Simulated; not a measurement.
# CoGe: geometry relaxation (part 1 of 3)

System: CoGe (R-3m, 2 atoms in the cell).
Method: DFT PBE, scalar-relativistic, plane waves, PAW, spin-polarised.

The structure was built on a prototype by a generator; it need not be a known phase. Figures and captions count atoms from 1; the log counts them from 0 in places.

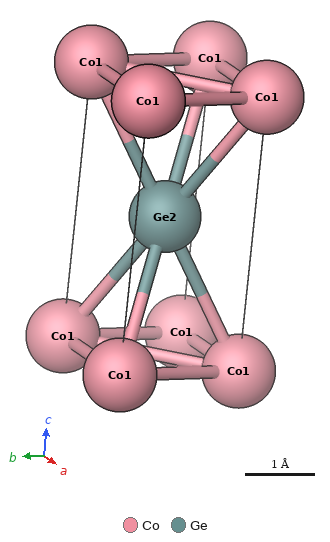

**Figure 1.** The structure as given in the input (ball-and-stick view of the reduced cell, seen slightly off an axis; atoms are numbered from 1 in the order of the input). Near neighbours in the crystal (not all of them lie inside the picture): Co has 6 Co at 2.64 Å and 6 Ge at 2.64 Å; Ge has 6 Co at 2.64 Å and 6 Ge at 2.64 Å.

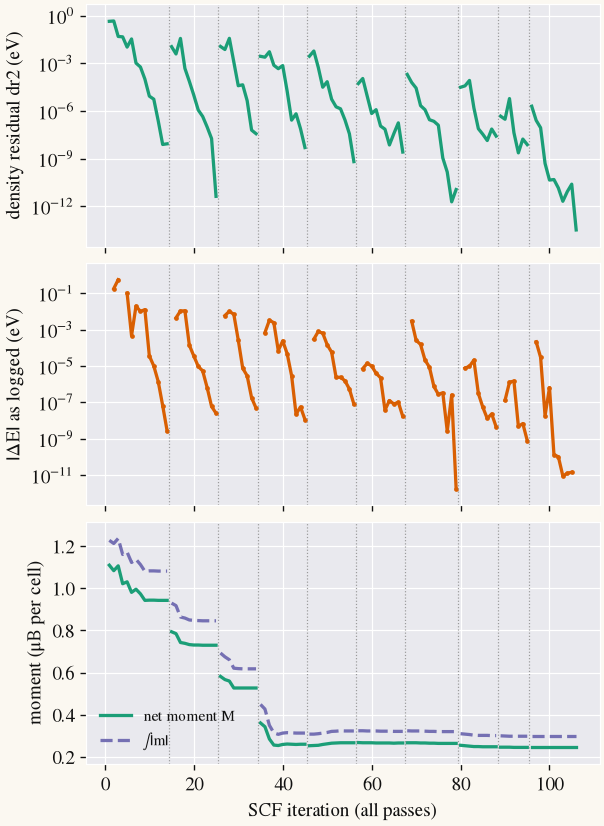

**Figure 2.** Convergence of the self-consistent field: density residual dr2, size of the energy change and magnetic moment against the SCF iteration. The dotted lines part the SCF passes of the relaxation: geometry steps, rejected trials and re-solves on a re-selected basis. The 10 passes take 7 to 14 iterations each, 106 in all. The net moment goes from 1.1 to 0.2 μB per cell.

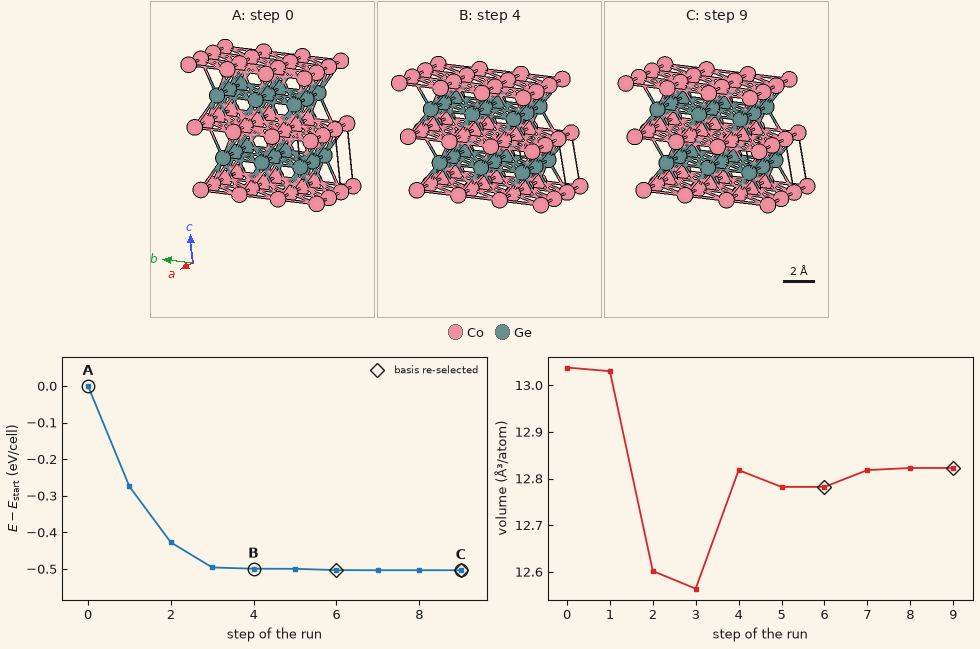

**Figure 3.** Frames of the relaxation (ball-and-stick view of the reduced cell, repeated 3 × 3 × 2, seen slightly off an axis) above the curves, on which the letters mark them (the first geometry is step 0 here and step 1 in the log).

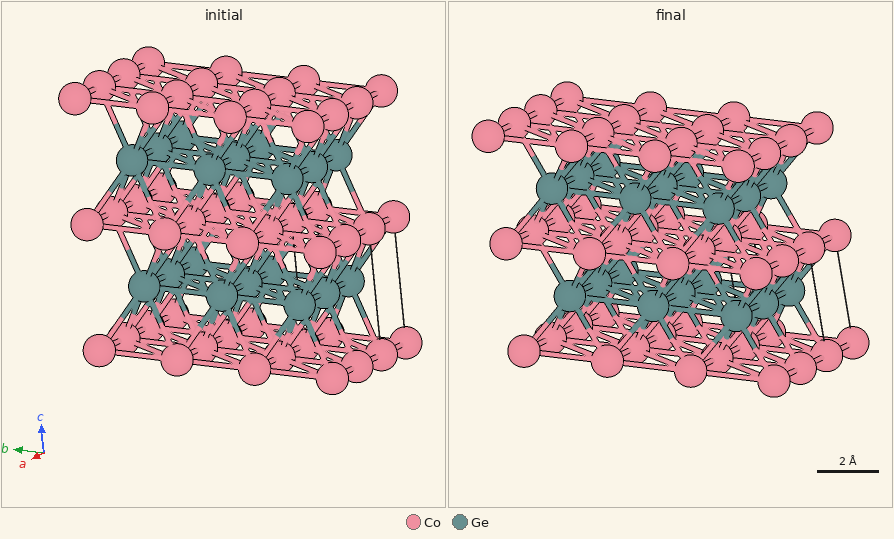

**Figure 4.** Before (left) and after (right) the relaxation, at one scale (ball-and-stick view of the reduced cell, repeated 3 × 3 × 2, seen slightly off an axis). The energy falls by 0.503 eV per cell of the calculation in 7 geometry steps. All forces vanish by symmetry, so only the cell relaxes. Pressure: 0.32 GPa at the start and 0.00 GPa at the end. 1 further SCF at an unchanged geometry re-selected the plane-wave basis for the new cell. No atom moves by more than 0.005 Å relative to the cell. Cell: a = b 2.642 → 2.834 Å (+7.3 %), c 4.576 → 4.033 Å (−11.9 %), α 73.2° → 69.4°, β 73.2° → 69.4°. Volume −1.7 %. Among the contacts that change: Co1–Co1 2.642 → 2.834 Å, Ge2–Ge2 2.642 → 2.834 Å, Co1–Ge2 2.642 → 2.465 Å. The space group stays R-3m (No. 166). The energy change given includes the shifts at the re-selections in mid-walk, which come without any move. A last SCF at the same geometry on a re-selected plane-wave basis shifts the energy by next to nothing (0.0 meV per cell of the calculation). (Atoms are counted from 1 in the order of the input.)

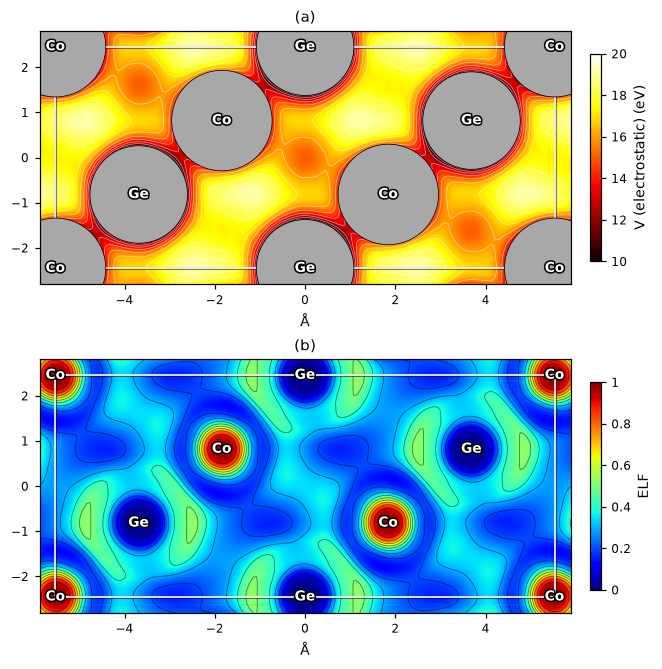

**Figure 5.** (a) electrostatic potential (local pseudopotential plus Hartree) felt by an electron; (b) electron localisation function on the (110) plane of the conventional cell. Grey discs, where drawn, cover atomic cores. Co–Ge (2.46 Å): the ELF is about 0.40 at the midpoint, which marks metallic bonding. The strong features right at Co lie inside the PAW spheres (semicore, d or f shells) and say nothing about bonding. Outside the cores the potential energy rises away from the atoms and is highest about 1.8 Å from the nearest atoms; outside the discs it spans about 9 eV, and its zero is arbitrary. The plotted fields are those of the smooth pseudo-waves, so they aren't physical inside the PAW spheres.

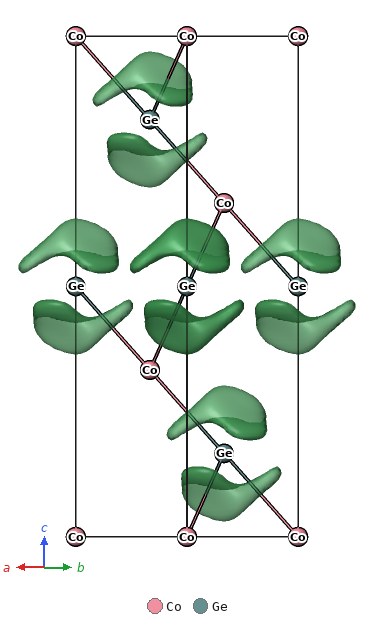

**Figure 6.** Isosurface of the ELF at 0.4 (green), seen along [110]. Only the valence region is drawn (cores and ρ < 0.01 e/Å³ removed). Sticks mark near contacts. The outline is the cell set on symmetry axes. Along the contacts the grid gives the following. Co–Ge (2.46 Å): the ELF is about 0.40 at the midpoint (metallic bonding.

These pictures come from the run below.

### The input
```yaml
crystal:
  lattice:
    - [1.8680674794, 1.8680674794, 3.7361349588]
    - [1.8680674794, 3.7361349588, 1.8680674794]
    - [3.7361349588, 1.8680674794, 1.8680674794]
  atoms:
    - { symbol: Co, position: [0.0, 0.0, 0.0], spin: 1.21 }
    - { symbol: Ge, position: [0.5, 0.5, 0.5] }
basis:
  ecutwfc: 420
kpoints:
  mp_grid: { grid: [18, 18, 18] }
hamiltonian:
  xc: pbe
scf:
  occupations: { method: gaussian, width: 0.1 }
output:
  forces: true
  stress: true
  eigenvalues: true
  populations: true
  write_density: true
  write_potential: true
  elf: true
  volumetric_format: npy
magnetization:
  spin_polarized: true
relax:
  adjacent_minimum: "off"
  f_tol: 0.01
  max_steps: 80
  cell: { stress_tol: 0.05 }
```

Launch command:
```bash
dft run input.yaml --threads 1 --pin off --max-ram 2560MiB --backend cpu --events-out ev --progress --plain --runs-dir out
```

### Log
```
basis.fft_grid_basis auto: the FFT boxes are laid along the combinations [[1, -1, 0], [0, 1, 0], [0, -1, 1]] of the cell's own vectors, 2.642, 4.576 and 2.642 Å long. The dense box has 18×32×18 points. Along the cell's own vectors, as sized, it would have 32×32×32, 3.16 times as many. Of the 12 symmetry operations that the crystal satisfies within crystal.symmetry.tolerance (time reversal apart; of a slab, those that keep its plane) the dense box along the cell's own vectors carries 12, and the one as laid loses 8 of those. basis.fft_grid_basis: typed keeps the cell's own vectors: state it where this run's energies or levels are differenced outside the engine with another run's, or held beside a run that keeps those vectors. Those combinations have planes normal to reciprocal vector 3, as the cell's own vectors have. Each planar average written beside output.write_density, output.write_potential has a row for each plane of the box: 18. The volumetric files lie along those combinations, not along the cell's own vectors: a cube or XSF file states them, and fields.json those of NumPy files.
Engine: dft, x86_64-unknown-linux-gnu
Pseudopotentials: kind: paw
Pseudopotential: Co, paw, valence charge 17, recommended cutoff 420 eV (normal), Co.paw
Pseudopotential: Ge, paw, valence charge 14, recommended cutoff 420 eV (normal), Ge.paw
Functional definition: PBE
  parameter kappa = 0.804
  parameter beta = 0.06672455060314922
  exchange = pbe_x(kappa = kappa, mu = beta*pi^2/3)
  correlation = pbe_c(beta = beta)
Crystal: 2 atoms, lattice volume = 26.076 Å³
Basis set: ecut = 420 eV, 525 PW (Γ), FFT grids on a1−a2, a2, −a2+a3, exchange–correlation on 36×64×36 points (8 copies of the dense FFT grid, shifted against one another)
Bands: 21, of which v1, the nominal top of the filled ones, is band 16 counted from 1 (15 counted from 0)
Symmetry: 12 space group operations
Space group: R-3m (ITA 166), of the structure as read, at distance tolerance 3.0e-5 Å
Magnetic group: BNS 166.97 (UNI 1327), of the structure as read, at distance tolerance 3.0e-5 Å
k-points: 580 of 5832
Non-local potential: Co, projectors of the file, l = 0: 3, l = 1: 2, l = 2: 3, l = 3: 1
Non-local potential: Ge, projectors of the file, l = 0: 2, l = 1: 2, l = 2: 3, l = 3: 1
PAW form: soft (Blöchl's): semilocal exchange-correlation on the pseudo side does not see the compensation charge
PAW one-centre angular grid: Co, 590 points (default); XC on 64 Gauss nodes
PAW one-centre angular grid: Ge, 590 points (default); XC on 64 Gauss nodes
Initial density: superposition of atomic densities (chi_scale 0.1, normalization cell)
Starting moments: Σ|m| = 1.21 μB on 1 of 2 sites
Initial wavefunctions: pseudopotential atomic-orbital guess
Functional: x = pbe(κ = 0.804, μ = 0.2195149727645171), c = pbe(β = 0.06672455060314922)
iter 1 solved again at ethr=1.43e-3 eV; its pass at ethr=3.10e-3 eV (dr2=4.42e-1 eV) is discarded
SCF iter   1: F=—  HF=-9419.541790 eV  |F-HF|=—  |Δ(HF+E_count)|=         —  Δρ=3.44e-2 (↑1.71e-2 ↓3.44e-2)  dr2=4.42e-1  dr2_m=4.88e-2  M=1.110 μB ∫|m|=1.228 μB  β_m=0.30  ethr=1.43e-3  ⟨swp⟩=1.0  Hψ=127559  notcnv=0
Mixer restart at iter 1: flushing history
preconditioner: auto → none  [metal: Δε(μ)=0.001 eV  Ē_g=18.325 eV  σ=0.100 eV  W_gap=0.01  n_scr=8 (ndim 8)  ℏωp=34.9 eV  f_vac=0.000  D(μ)=2.53/eV (n_scr^D=28)  sad-step TF]
SCF iter   2: F=—  HF=-9419.719642 eV  |F-HF|=—  |Δ(HF+E_count)|=   1.78e-1  Δρ=1.86e-2 (↑1.86e-2 ↓1.82e-2)  dr2=4.64e-1  dr2_m=2.50e-2  M=1.084 μB ∫|m|=1.213 μB  β_m=0.37  ethr=1.42e-3  ⟨swp⟩=2.0  Hψ=30412  notcnv=0  defer=1
SCF iter   3: F=—  HF=-9420.263495 eV  |F-HF|=—  |Δ(HF+E_count)|=   5.44e-1  Δρ=1.78e-2 (↑6.77e-3 ↓1.78e-2)  dr2=4.92e-2  dr2_m=1.66e-2  M=1.107 μB ∫|m|=1.237 μB  β_m=0.39  ethr=1.42e-3  ⟨swp⟩=2.9  Hψ=41099  notcnv=0  defer=192
SCF iter   4: F=—  HF=-9420.482608 eV  |F-HF|=—  |Δ(HF+E_count)|=         —  Δρ=1.30e-2 (↑3.70e-3 ↓1.30e-2)  dr2=4.66e-2  dr2_m=9.67e-3  M=1.022 μB ∫|m|=1.161 μB  β_m=0.39  ethr=1.59e-4  ⟨swp⟩=1.6  Hψ=33511  notcnv=0  defer=371
Mixer restart at iter 4: flushing history
SCF iter   5: F=—  HF=-9420.582025 eV  |F-HF|=—  |Δ(HF+E_count)|=   9.94e-2  Δρ=6.51e-3 (↑6.51e-3 ↓5.28e-3)  dr2=1.05e-2  dr2_m=3.22e-3  M=1.031 μB ∫|m|=1.172 μB  β_m=0.38  ethr=1.50e-4  ⟨swp⟩=2.0  Hψ=35528  notcnv=0  defer=1060
SCF iter   6: F=—  HF=-9420.582488 eV  |F-HF|=—  |Δ(HF+E_count)|=   4.62e-4  Δρ=1.26e-2 (↑2.31e-3 ↓1.26e-2)  dr2=3.43e-2  dr2_m=1.09e-2  M=0.981 μB ∫|m|=1.123 μB  β_m=0.12  ethr=3.39e-5  ⟨swp⟩=2.1  Hψ=44279  notcnv=0  defer=1073  recentre
SCF iter   7: F=—  HF=-9420.601982 eV  |F-HF|=—  |Δ(HF+E_count)|=   1.95e-2  Δρ=4.61e-3 (↑4.53e-3 ↓4.61e-3)  dr2=1.04e-3  dr2_m=4.07e-3  M=0.996 μB ∫|m|=1.138 μB  β_m=0.25  ethr=3.39e-5  ⟨swp⟩=2.0  Hψ=35639  notcnv=0  defer=1063
SCF iter   8: F=—  HF=-9420.611790 eV  |F-HF|=—  |Δ(HF+E_count)|=   9.81e-3  Δρ=2.60e-3 (↑2.06e-3 ↓2.60e-3)  dr2=5.86e-4  dr2_m=8.37e-4  M=0.974 μB ∫|m|=1.113 μB  β_m=0.51  ethr=3.35e-6  ⟨swp⟩=1.9  Hψ=37410  notcnv=0  defer=1063
SCF iter   9: F=—  HF=-9420.624192 eV  |F-HF|=—  |Δ(HF+E_count)|=   1.24e-2  Δρ=1.08e-3 (↑4.93e-4 ↓1.08e-3)  dr2=1.02e-4  dr2_m=1.41e-4  M=0.943 μB ∫|m|=1.081 μB  β_m=0.53  ethr=1.89e-6  ⟨swp⟩=2.2  Hψ=46575  notcnv=0  defer=1097
SCF iter  10: F=—  HF=-9420.624157 eV  |F-HF|=—  |Δ(HF+E_count)|=   3.58e-5  Δρ=1.46e-4 (↑6.18e-5 ↓1.46e-4)  dr2=8.61e-6  dr2_m=8.01e-7  M=0.944 μB ∫|m|=1.083 μB  β_m=0.77  ethr=3.29e-7  ⟨swp⟩=1.5  Hψ=30985  notcnv=0  defer=1087
SCF iter  11: F=—  HF=-9420.624167 eV  |F-HF|=—  |Δ(HF+E_count)|=   9.99e-6  Δρ=1.47e-4 (↑2.89e-5 ↓1.47e-4)  dr2=5.53e-6  dr2_m=9.71e-7  M=0.944 μB ∫|m|=1.083 μB  β_m=0.88  ethr=2.78e-8  ⟨swp⟩=1.9  Hψ=27172  notcnv=0  defer=1087
SCF iter  12: F=—  HF=-9420.624168 eV  |F-HF|=—  |Δ(HF+E_count)|=   1.39e-6  Δρ=3.68e-5 (↑3.68e-5 ↓3.23e-5)  dr2=2.40e-7  dr2_m=2.50e-7  M=0.943 μB ∫|m|=1.082 μB  β_m=0.76  ethr=1.78e-8  ⟨swp⟩=2.0  Hψ=29791  notcnv=0  defer=1088
SCF iter  13: F=—  HF=-9420.624168 eV  |F-HF|=—  |Δ(HF+E_count)|=   6.65e-8  Δρ=6.78e-6 (↑4.00e-6 ↓6.78e-6)  dr2=7.82e-9  dr2_m=3.77e-9  M=0.943 μB ∫|m|=1.082 μB  β_m=0.71  ethr=7.74e-10  ⟨swp⟩=2.1  Hψ=31792  notcnv=0  defer=1088
SCF iter  14: F=-9420.624168 eV  HF=-9420.624168 eV  |F-HF|=8.42e-9  |Δ(HF+E_count)|=   2.72e-9  Δρ=4.61e-6 (↑3.39e-6 ↓4.61e-6)  dr2=8.58e-9  dr2_m=3.39e-10  M=0.943 μB ∫|m|=1.082 μB  ethr=2.52e-11  ⟨swp⟩=8.9  Hψ=150792  notcnv=0
SCF 1 converged in 14 iterations: F = -9420.624168 eV  dr2 = 8.58e-9
  greatest PAW one-centre occupation: 1.001 electrons in one spin orbital (limit 2), on the Co atom at site 0 (counted from 0), in its partial waves of l = 1
relax step   1: F+E_penalty+E_count = -9420.62416788 eV  Δ(F+E_penalty+E_count) = +0.000e0 eV  max|allowed force component| = 2.146e-28 eV/Å  Δτ_max = 0.0000 Å  P = +0.317 GPa  Ω = 26.076 Å³  (14 SCF iters, dr2 threshold 1.00e-7 eV, accepted)
Crystal: 2 atoms, lattice volume = 26.060 Å³
Basis set: ecut = 420 eV, 529 PW (Γ), FFT grids on a1−a2, a2, −a2+a3, exchange–correlation on 36×64×36 points (8 copies of the dense FFT grid, shifted against one another)
Initial density: handed on by an earlier stage of this run
Starting moments: Σ|m| = 1.21 μB on 1 of 2 sites; this step starts from the density that it was given
Initial wavefunctions: those handed on with the density
iter 1 solved again at ethr=3.57e-5 eV; its pass at ethr=3.10e-3 eV (dr2=1.11e-2 eV) is discarded
```

A run of the PBE cell relaxation behind this (2 atoms in its input) took 12 min on one thread of Arm Neoverse V1, with a peak memory of 0.78 GiB. The host was shared, and the program was a development build.
